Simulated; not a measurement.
# Ta₃N: a changed input and its effect

System: Ta₃N (I4/mmm, 4 atoms in the cell).
Method of run A: DFT r2SCAN, scalar-relativistic, plane waves, PAW, no spin polarisation.

The structure was built on a prototype by a generator; it need not be a known phase. Text and figures count atoms from 1; the logs count them from 0 in places.

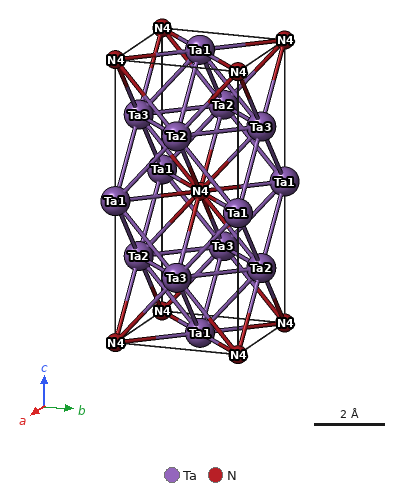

The structure (ball-and-stick view of the cell 2 times as large as that of the calculation, set on its symmetry axes, seen slightly off an axis; atoms are numbered from 1 in the order of the input). Near neighbours in the crystal (not all of them lie inside the picture): Ta has 4 N at 2.67 to 2.83 Å and 8 Ta at 2.67 to 2.83 Å; N has 12 Ta at 2.67 to 2.83 Å.

Input, run A:
```yaml
crystal:
  lattice:
    - [-1.8876571203, 1.8876571203, 4.2165847362]
    - [1.8876571203, -1.8876571203, 4.2165847362]
    - [1.8876571203, 1.8876571203, -4.2165847362]
  atoms:
    - { symbol: Ta, position: [0.5, 0.5, 0.0] }
    - { symbol: Ta, position: [0.25, 0.75, 0.5] }
    - { symbol: Ta, position: [0.75, 0.25, 0.5] }
    - { symbol: "N", position: [0.0, 0.0, 0.0] }
basis:
  ecutwfc: 500
kpoints:
  mp_grid: { grid: [6, 6, 6] }
hamiltonian:
  xc: r2scan
scf:
  occupations: { method: gaussian, width: 0.1 }
  lower_state_search: "off"
output:
  forces: true
  stress: true
  eigenvalues: true
```

Command:
```bash
dft run input.yaml --threads 1 --pin off --max-ram 2560MiB --backend cpu --events-out ev --progress --plain --runs-dir out
```

Hardware: 1 thread of Intel Xeon (Granite Rapids), 192 GiB of memory available, shared host.

Output, shortened to warnings, some set-up lines, iterations and results (run A):
```
Basis set: ecut = 500 eV, 1555 PW (Γ), exchange–correlation on 160×160×160 points (64 copies of the dense FFT grid, shifted against one another)
Symmetry: 16 space group operations
k-points: 30 of 216
Initial density: superposition of atomic densities (neutral atoms: chi_scale 0, normalization atom), corrected by the library's trained network
[...]
SCF iter   1: F=-30213.714746 eV  HF=-30213.628059 eV  |F-HF|=8.67e-2  |Δ(HF+E_count)|=         —  Δρ=1.01e-2  dr2=4.09e-2  dr2_τ=7.69e-2  ethr=1.77e-3  ⟨swp⟩=5.5  Hψ=3588  …
SCF iter   2: F=-30213.725155 eV  HF=-30213.731721 eV  |F-HF|=6.57e-3  |Δ(HF+E_count)|=   1.04e-1  Δρ=6.61e-3  dr2=2.14e-2  dr2_τ=1.32e-3  ethr=9.29e-5  ⟨swp⟩=2.0  Hψ=1564  …
SCF iter   3: F=-30213.724156 eV  HF=-30213.734868 eV  |F-HF|=1.07e-2  |Δ(HF+E_count)|=   3.15e-3  Δρ=4.80e-3  dr2=1.35e-2  dr2_τ=2.83e-3  ethr=4.87e-5  ⟨swp⟩=2.0  Hψ=1226  …
SCF iter   4: F=-30213.732749 eV  HF=-30213.733190 eV  |F-HF|=4.41e-4  |Δ(HF+E_count)|=   1.68e-3  Δρ=1.24e-3  dr2=8.11e-4  dr2_τ=8.53e-5  ethr=3.08e-5  ⟨swp⟩=2.0  Hψ=1103  …
SCF iter   5: F=-30213.733132 eV  HF=-30213.733207 eV  |F-HF|=7.52e-5  |Δ(HF+E_count)|=   1.74e-5  Δρ=3.71e-4  dr2=1.35e-4  dr2_τ=8.53e-6  ethr=1.84e-6  ⟨swp⟩=2.0  Hψ=1199  …
SCF iter   6: F=-30213.733216 eV  HF=-30213.733215 eV  |F-HF|=6.52e-7  |Δ(HF+E_count)|=   7.73e-6  Δρ=7.80e-5  dr2=3.50e-6  dr2_τ=7.34e-7  ethr=3.06e-7  ⟨swp⟩=2.0  Hψ=1219  …
SCF iter   7: F=-30213.733215 eV  HF=-30213.733215 eV  |F-HF|=1.40e-7  |Δ(HF+E_count)|=   1.98e-7  Δρ=1.93e-5  dr2=1.87e-7  dr2_τ=1.16e-8  ethr=7.95e-9  ⟨swp⟩=2.0  Hψ=1115  …
SCF iter   8: F=-30213.733215 eV  HF=-30213.733215 eV  |F-HF|=1.15e-8  |Δ(HF+E_count)|=   1.88e-7  Δρ=5.71e-6  dr2=3.34e-8  dr2_τ=1.45e-9  ethr=2.27e-10  ⟨swp⟩=6.8  Hψ=2918  …
SCF 1 converged in 8 iterations: F = -30213.733215 eV  dr2 = 3.34e-8
SCF converged after 8 iterations
Free energy (F): -30213.733215 eV
Harris-Foulkes:  -30213.733215 eV  (|F-HF|=1.15e-8)
Internal energy: -30213.719966 eV  (E = F + TS)
E sigma→0 (E₀):  -30213.726591 eV
Entropy (-TS):   -0.013249 eV (-3.312 meV/atom)
Fermi energy:    18.400243 eV
--- Per-component energies (eV) ---
  E_band       = -328.033795
  E_kinetic    = 1230.583871
  E_local      = -1819.167854  (includes V_loc(G=0)·N_el)
  E_nonlocal   = 95.166814
  E_hartree    = 628.759226
  E_xc         = -672.246559
  E_vxc        = -750.743692  (∫ρ·V_xc dr)
  E_paw        = -25397.689064  (= ΣΔE_a)
  E_vpaw       = -380.549738  (= ΣTr[D̂ρ^β])
  E_aug_tail   = 0.000261  (compensation charges beyond the density's cutoff)
  E_vtau       = 39.160454  (kinetic-family band-sum trace: ∫τ·v_τ [+ j·A + Jᵃ·Aᵃ] dr)
  E_ewald      = -4276.828255
  E_core_change = -2.298405  (= ΣΔE_core)
  E_smearing   = -0.013249  (= −TS)
  E_closure    = 0.000000  (closes the sum)
  Σ components = -30213.733215   (vs F -30213.733215, Δ=0.00e0)
--- Forces (eV/Å), atoms counted from 1 ---
  atom   1  Ta     0.00000000     0.00000000    -0.00000000
  atom   2  Ta     0.00000000     0.00000000     0.00000000
  atom   3  Ta    -0.00000000     0.00000000     0.00000000
  atom   4  N     -0.00000000     0.00000000     0.00000000
  max |Σ_I F_I| component: 8.67e-19 eV/Å
--- Stress (GPa, compression-positive) ---
        2.438163       0.000000       0.000000
        0.000000       2.438163       0.000000
        0.000000       0.000000       7.177421
  P = ⅓ Tr σ = 4.0179 GPa (40.179 kbar)
```

The input of run B differs as follows (lines with − go, lines with + come):
```diff
-    - { symbol: Ta, position: [0.5, 0.5, 0.0] }
-    - { symbol: Ta, position: [0.25, 0.75, 0.5] }
-    - { symbol: Ta, position: [0.75, 0.25, 0.5] }
+    - { symbol: Ta, position: [0.5, 0.5, 0.0], spin: 1.0 }
+    - { symbol: Ta, position: [0.25, 0.75, 0.5], spin: 1.0 }
+    - { symbol: Ta, position: [0.75, 0.25, 0.5], spin: 1.0 }
+  populations: true
+magnetization:
+  spin_polarized: true
```

What does this change do to the results?

The energy is the same within 0.01 meV per atom. With spin allowed, the absolute moment of the cell comes to 0.00 μB. The SCF takes 20 iterations against 8. On the same kind of shared host run B took about 4.4 times as long. The two runs start from different initial densities, which also moves the count.

Output, shortened to warnings, some set-up lines, iterations and results (run B):
```
WARN: the starting moments were not kept: the SCF closed with an absolute magnetisation of 1.0e-5 μB, where they sum to 3 μB in size (3 sites). That is at most 0.1 of that sum. Measured as dr2_m measures the in/out step, that magnetisation stands 1.8e-11 eV from none, at or under the dr2_threshold of 1.0e-7 eV: it is no larger than a step whose dr2_m would equal this threshold. The system may …
Basis set: ecut = 500 eV, 1555 PW (Γ), exchange–correlation on 160×160×160 points (64 copies of the dense FFT grid, shifted against one another)
Symmetry: 16 space group operations
k-points: 30 of 216
Initial density: superposition of atomic densities (chi_scale 0.1, normalization cell, long waves kept (reshape's long-wave potential 0.01 eV rms))
[...]
SCF iter   1: F=-30197.485366 eV  HF=-30216.609612 eV  |F-HF|=1.91e1  |Δ(HF+E_count)|=         —  Δρ=8.20e-2 (↑7.54e-2 ↓8.20e-2)  dr2=2.27e1  dr2_τ=2.49e-1  dr2_m=7.07e-1  …
SCF iter   2: F=-30210.601330 eV  HF=-30213.868298 eV  |F-HF|=3.27e0  |Δ(HF+E_count)|=    2.74e0  Δρ=4.20e-2 (↑3.90e-2 ↓4.20e-2)  dr2=4.86e0  dr2_τ=5.33e-2  dr2_m=3.80e-1  …
SCF iter   3: F=-30213.484440 eV  HF=-30213.612717 eV  |F-HF|=1.28e-1  |Δ(HF+E_count)|=   2.56e-1  Δρ=2.68e-2 (↑2.68e-2 ↓2.63e-2)  dr2=8.41e-1  dr2_τ=3.56e-2  dr2_m=2.31e-1  …
SCF iter   4: F=-30213.429173 eV  HF=-30213.663339 eV  |F-HF|=2.34e-1  |Δ(HF+E_count)|=   5.06e-2  Δρ=2.09e-2 (↑1.76e-2 ↓2.09e-2)  dr2=3.84e-1  dr2_τ=1.01e-2  dr2_m=1.25e-1  …
SCF iter   5: F=-30213.704086 eV  HF=-30213.659693 eV  |F-HF|=4.44e-2  |Δ(HF+E_count)|=   3.65e-3  Δρ=1.21e-2 (↑1.21e-2 ↓1.21e-2)  dr2=2.59e-2  dr2_τ=5.58e-3  dr2_m=7.40e-2  …
[... 11 lines ...]
SCF iter  17: F=-30213.733215 eV  HF=-30213.733215 eV  |F-HF|=1.09e-7  |Δ(HF+E_count)|=   2.40e-7  Δρ=3.12e-6 (↑3.12e-6 ↓3.09e-6)  dr2=1.14e-8  dr2_τ=2.27e-10  dr2_m=1.96e-9  …
SCF iter  18: F=-30213.733215 eV  HF=-30213.733215 eV  |F-HF|=7.44e-8  |Δ(HF+E_count)|=   4.28e-8  Δρ=1.53e-6 (↑1.45e-6 ↓1.53e-6)  dr2=2.45e-9  dr2_τ=5.86e-11  dr2_m=2.48e-10 …
SCF iter  19: F=-30213.733215 eV  HF=-30213.733215 eV  |F-HF|=2.18e-8  |Δ(HF+E_count)|=   5.66e-8  Δρ=9.45e-7 (↑7.36e-7 ↓9.45e-7)  dr2=6.60e-10  dr2_τ=1.58e-11  …
SCF iter  20: F=-30213.733215 eV  HF=-30213.733215 eV  |F-HF|=1.86e-10  |Δ(HF+E_count)|=   2.30e-8  Δρ=3.34e-7 (↑2.41e-7 ↓3.34e-7)  dr2=1.02e-10  dr2_τ=2.87e-12  …
SCF 1 converged in 20 iterations: F = -30213.733215 eV  dr2 = 1.02e-10
this state was not tested for a lower state beside it, because the mixer in use, unlike msr1, does not test its closes by its own steps (another_mixer; see scf.mixing.algorithm and scf.lower_state_search)
SCF converged after 20 iterations
Magnetization: 0.0000 μB (22.0000 up, 22.0000 down)
Absolute magnetization: 0.0000 μB (∫|ρ↑−ρ↓|, with the PAW one-centre terms)
Spin contamination: 0.0000 ħ² per cell (⟨S²⟩ above its minimum at these occupations)
Per-site moments (μB) at R_I (Å): [(3.053772376732932e-6, 1.1011894990133406), (6.262930402090471e-7, 1.1011894990133406), (6.262930402141798e-7, 1.1011894990133406), (-1.2201731614030354e-6, 1.1011894990133406)]
Free energy (F): -30213.733215 eV
Harris-Foulkes:  -30213.733215 eV  (|F-HF|=1.86e-10)
Internal energy: -30213.719967 eV  (E = F + TS)
E sigma→0 (E₀):  -30213.726591 eV
Entropy (-TS):   -0.013248 eV (-3.312 meV/atom)
Fermi energy:    18.400259 eV
--- Per-component energies (eV) ---
  E_band       = -328.032436
  E_kinetic    = 1230.583593
  E_local      = -1819.166594  (includes V_loc(G=0)·N_el)
  E_nonlocal   = 95.166916
  E_hartree    = 628.757996
  E_xc         = -672.246505
  E_vxc        = -750.743605  (∫ρ·V_xc dr)
  E_paw        = -25397.688973  (= ΣΔE_a)
  E_vpaw       = -380.549534  (= ΣTr[D̂ρ^β])
  E_aug_tail   = 0.000261  (compensation charges beyond the density's cutoff)
  E_vtau       = 39.160434  (kinetic-family band-sum trace: ∫τ·v_τ [+ j·A + Jᵃ·Aᵃ] dr)
  E_ewald      = -4276.828255
  E_core_change = -2.298405  (= ΣΔE_core)
  E_smearing   = -0.013248  (= −TS)
  E_closure    = 0.000000  (closes the sum)
  Σ components = -30213.733215   (vs F -30213.733215, Δ=0.00e0)
--- Forces (eV/Å), atoms counted from 1 ---
  atom   1  Ta    -0.00000000     0.00000000    -0.00000000
  atom   2  Ta    -0.00000000    -0.00000000     0.00000000
  atom   3  Ta     0.00000000    -0.00000000     0.00000000
  atom   4  N     -0.00000000     0.00000000     0.00000000
  max |Σ_I F_I| component: 1.73e-18 eV/Å
--- Stress (GPa, compression-positive) ---
        2.438489       0.000000      -0.000000
        0.000000       2.438489       0.000000
        0.000000       0.000000       7.177363
  P = ⅓ Tr σ = 4.0181 GPa (40.181 kbar)
--- Löwdin populations: 4 sites ---
  site symbol       q [e]    m [muB]
     0     Ta     12.6610     0.0000
     1     Ta     12.6716     0.0000
     2     Ta     12.6716     0.0000
     3      N      5.7652    -0.0000
  spilling = 0.005238 (of n_electrons = 44.000000)
```

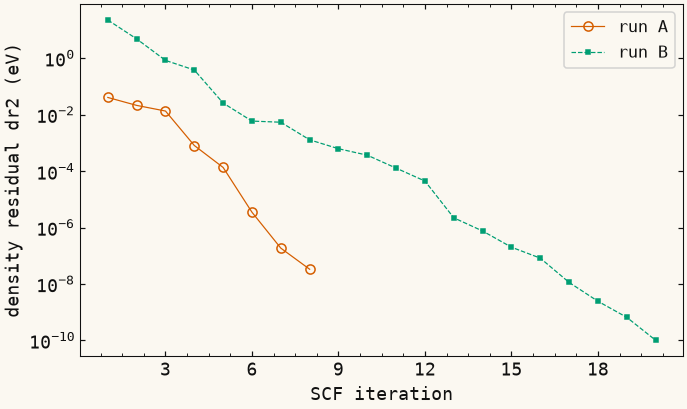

Convergence of the two runs: density residual dr2 against the SCF iteration. Run A takes 8 iterations in all, and run B takes 20.

The two runs side by side:

| quantity | run A | run B |
| --- | --- | --- |
| outcome | converged | converged |
| free energy per atom (eV) | −7553.4333 | −7553.4333 |
| energy per atom, smearing taken to zero (eV) | −7553.4316 | −7553.4316 |
| gap on the mesh (eV) | 0.00 | 0.00 |
| pressure (GPa) | 4.02 | 4.02 |
| largest force (eV/Å) | 0.000 | 0.000 |
| SCF iterations | 8 | 20 |
| irreducible k-points | 30 | 30 |
| plane waves at Γ | 1555 | 1555 |
| net moment of the cell (μB) | – | 0.00 |
| absolute moment of the cell (μB) | – | 0.00 |
| wall time (shared host) | 4.3 s | 19 s |

For both runs: Spin–orbit coupling is left out, which matters for Ta. For run B: The electronic state found may not be the lowest one. Warnings: starting moments were lost or changed; no lower state was ruled out.
